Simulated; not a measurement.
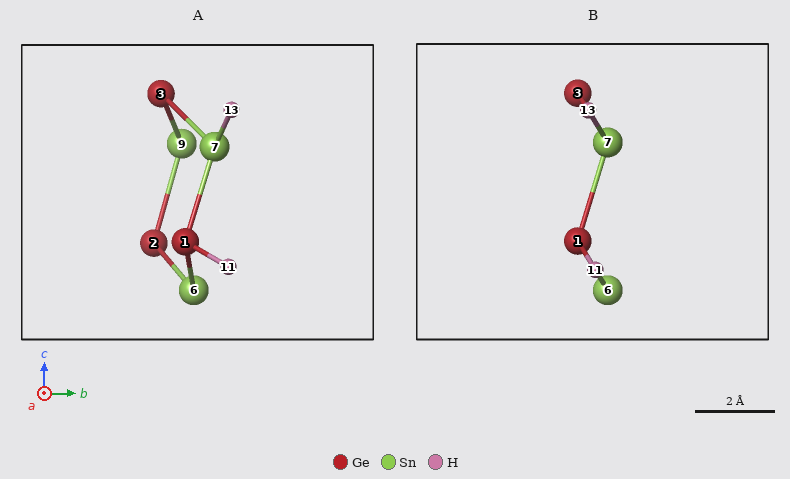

Two geometries of a wire of composition Sn$_{5}$Ge$_{5}$H$_{4}$, drawn at one scale. One is the start of a relaxation, the other its converged end. Style: ball-and-stick. Shown: the cell of the calculation, with the vacuum cut short, along the a axis.

These are results of DFT PBE, scalar-relativistic, plane waves, PAW, not measurements. (plane-wave cutoff 420 eV; k-point mesh 1 × 1 × 7; occupations gaussian; smearing width 0.05 eV; no spin polarisation; cell relaxed at fixed a, b, alpha, beta, gamma; force threshold 0.02 eV/Å; at most 45 steps)

### Which of the two is the end point?

Structure A is the relaxed one. Case: armchair ribbon, 5 formula units a period, edges capped with H. After 13 accepted moves (16 points after the start) the energy has fallen by 0.167 eV per cell of the calculation. The largest force component goes from 0.57 to 0.0068 eV/Å. The line search rejected the trial steps at points 8, 11 of the run, counted from 0. At 1 point the geometry stayed and the basis and grid were re-selected for the new cell (energy shift of 0.3 meV per cell of the calculation at most each time). The largest moves relative to the layer's centre, 1.06 Å, are those of H atoms. Largest moves by element: H 1.06 Å, Sn 0.79 Å, Ge 0.74 Å. Along the periodic axis the drawn cell goes c 7.560 → 7.534 Å (−0.4 %). Some distances before and after: Ge–Sn 2.634 → 2.582 Å, Ge–H 1.540 → 1.574 Å, H–Sn 1.720 → 1.752 Å, Ge–Sn 2.634 → 2.604 Å. Among the angles between lasting bonds that change: Sn–Ge–Sn 111.9° → 102.1°, Sn–Ge–H 111.9° → 105.4°, Sn–Ge–Sn 111.9° → 105.7°.

The PBE cell relaxation behind this (14 atoms in its input) took 2.3 min (wall time) on 4 threads of AMD EPYC 9R45 (Zen 5), with a peak memory of 2.8 GiB. The command was `dft run input.yaml --threads 4 --pin off --max-ram 11264MiB --backend cpu --events-out ev --progress --plain --runs-dir out`. The host was shared with other jobs. The program was a development build.
